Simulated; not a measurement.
Input

```
crystal:
  lattice:
    - [0.0, 3.0507316398, 3.0507316398]
    - [3.0507316398, 0.0, 3.0507316398]
    - [3.0507316398, 3.0507316398, 0.0]
  atoms:
    - { symbol: Al, position: [0.5, 0.5, 0.5] }
    - { symbol: Al, position: [0.75, 0.75, 0.75] }
    - { symbol: Au, position: [0.0, 0.0, 0.0] }
basis:
  ecutwfc: 420
kpoints:
  mp_grid: { grid: [14, 14, 14] }
hamiltonian:
  xc: pbe
scf:
  occupations: { method: gaussian, width: 0.1 }
output:
  forces: true
  stress: true
  eigenvalues: true
  write_density: true
  write_potential: true
  elf: true
  volumetric_format: npy
relax:
  adjacent_minimum: "off"
  f_tol: 0.01
  max_steps: 80
  cell: { stress_tol: 0.05 }
```

Command:

```sh
dft run input.yaml --threads 1 --pin off --max-ram 2048MiB --backend cpu --events-out ev --progress --plain --runs-dir out
```

Below, planes, directions and counts refer to the conventional cell (a = 6.11 Å, b = 6.11 Å, c = 6.11 Å, α = 90.00°, β = 90.00°, γ = 90.00°).

The fields are those of the relaxed geometry.

Space group F-43m; a structure generated by program, which may or may not match a known phase; computed without spin polarisation.

Theory: DFT PBE, scalar-relativistic, plane waves, PAW.

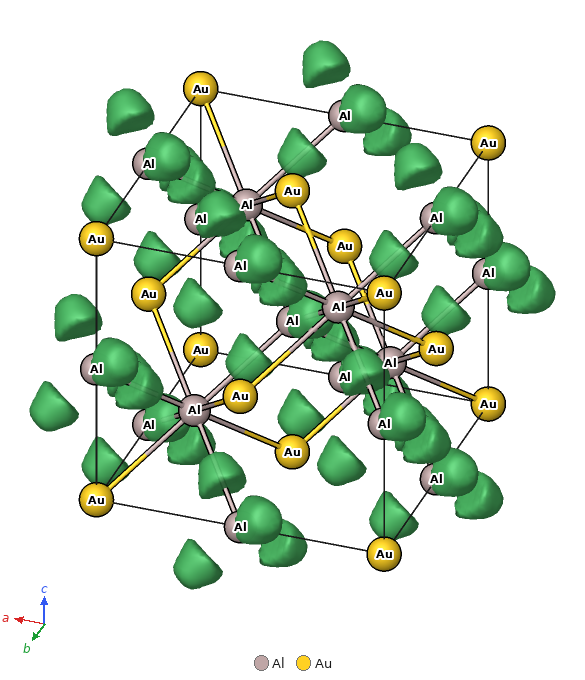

Al2Au. Isosurface of the ELF at 0.7 (green), seen at an oblique angle. Only the valence region is drawn (cores and ρ < 0.01 e/Å³ removed). Sticks mark near contacts.

In a PAW calculation such maps are meaningful between the atoms, not at the nuclei.

Where are the electrons localised?

The ELF exceeds this value in 16 regions between bonded Al–Al atoms, counted in one cell of 12 atoms. Regions shared between cells count once.

Values along some short contacts:
Al–Al (2.65 Å): the ELF peaks at about 0.80 between the atoms. Al–Au (2.65 Å): the ELF is about 0.40 at the midpoint.

Does the calculation give a band gap?

It is metallic or semimetallic at this level of theory: no gap opens.

The PBE cell relaxation behind this (3 atoms in its input) took 52 s (wall time) on one thread of Intel Xeon Platinum 8375C (Ice Lake), with a peak memory of 0.47 GiB. The host was shared with other jobs. The program was a development build.
